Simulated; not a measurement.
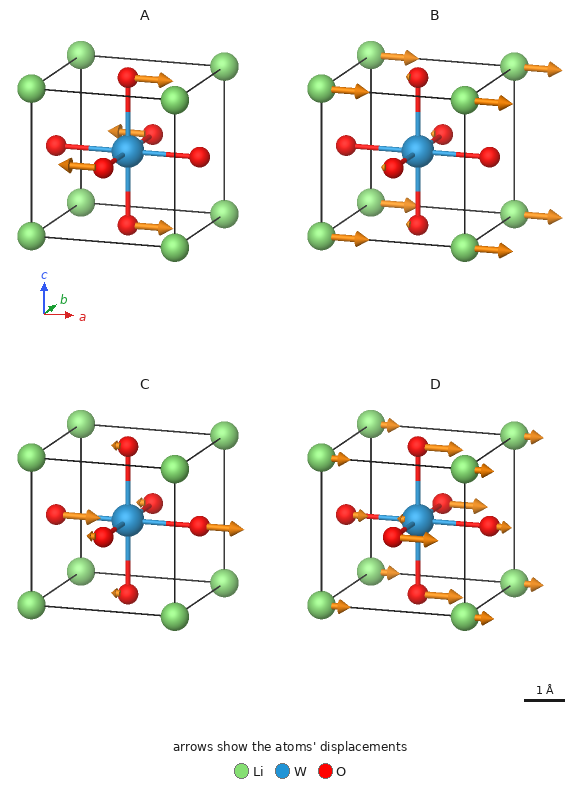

Four optical modes of a crystal of LiWO$_{3}$ (a generated structure) at the zone centre, in no order (one member of each degenerate set). Displacements are drawn as orange arrows; their common scale and sign are arbitrary. The picture is a ball-and-stick view of the cell of the calculation, seen slightly off an axis. Only the shorter bonds are drawn.

The calculation used DFT PBE, scalar-relativistic, plane waves, PAW. (plane-wave cutoff 420 eV; k-point mesh 10 × 10 × 10; occupations fermi dirac; smearing width 0.15 eV; no spin polarisation)

The frequencies depend somewhat on the k-mesh and the smearing.

Rank the modes by frequency, softest first.

Answer. B (190i cm⁻¹), A (300 cm⁻¹), D (351 cm⁻¹), C (668 cm⁻¹). B, T₁u: The W atoms hardly move; the Li sublattice moves against the O sublattice, along a; the kinetic energy is shared as Li 93 %, O 6 %, W 1 %. A, T₂u: The Li and W atoms stay at rest; all motion is along a; atoms of one kind move against one another, with no net shift of their sublattice. D, T₁u: All motion is along a; the kinetic energy is shared as O 75 %, W 21 %, Li 4 %. C, T₁u: The Li and W atoms hardly move; all motion is along a; it stretches short O–W bonds (1.94 Å); the kinetic energy is shared as O 98 %, W 2 %. The crystal is metallic in this run.

Limits of the set-up: an odd number of electrons was run without spin polarisation, which fails if the electron would localise.

Timing: the PBE phonon run behind this took 2.2 min of wall time on one thread (processor not recorded). The program was a development build.
